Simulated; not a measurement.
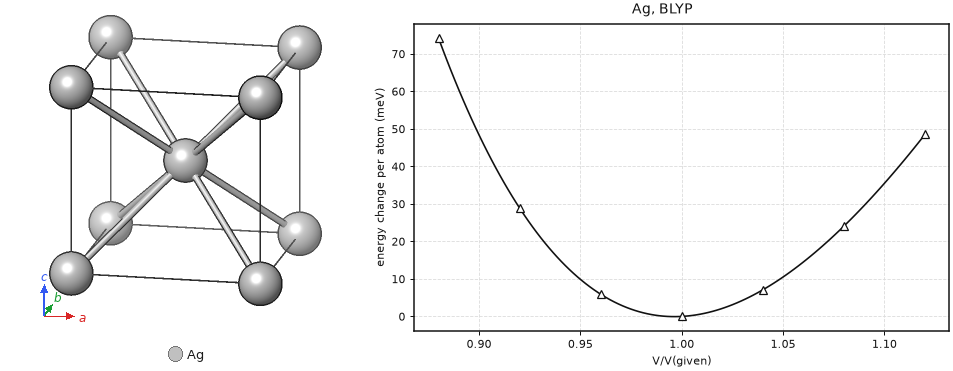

Plotted: energy change per atom against V/V(given) for Ag, space group Im-3m (No. 229). The conventional cell is drawn beside the plot.

Starting cell:
```
Ag
1.0
    -1.69563    1.69563    1.69563
     1.69563   -1.69563    1.69563
     1.69563    1.69563   -1.69563
Ag
1
Direct
  0.00000 0.00000 0.00000
```

Computed with an electronic-structure code: plane-wave DFT, scalar-relativistic PAW made under PBE with cores redone for the functional, no dispersion; the given relaxed cell is scaled uniformly, energy at zero smearing counts from the unscaled cell, pressure at the given Fermi-Dirac smearing is positive in compression. Level: BLYP, no spin polarisation.

wave cutoff 420 eV; smearing width 0.1 eV; k mesh 15×15×15.

V(given) is 19.50 Å³/atom.

> Give the fitted equation-of-state parameters.

A third-order Birch–Murnaghan fit gives V0 = 19.43 Å³/atom, B0 = 67.8 GPa and B′ = 5.8.

Time and hardware: 7 timed runs behind this (BLYP equation of state) took 0.61 to 0.84 s of wall time each (median 0.7 s), on 2 threads of Intel Xeon Platinum 8488C (Sapphire Rapids). The hosts were shared, and the program was a development build.
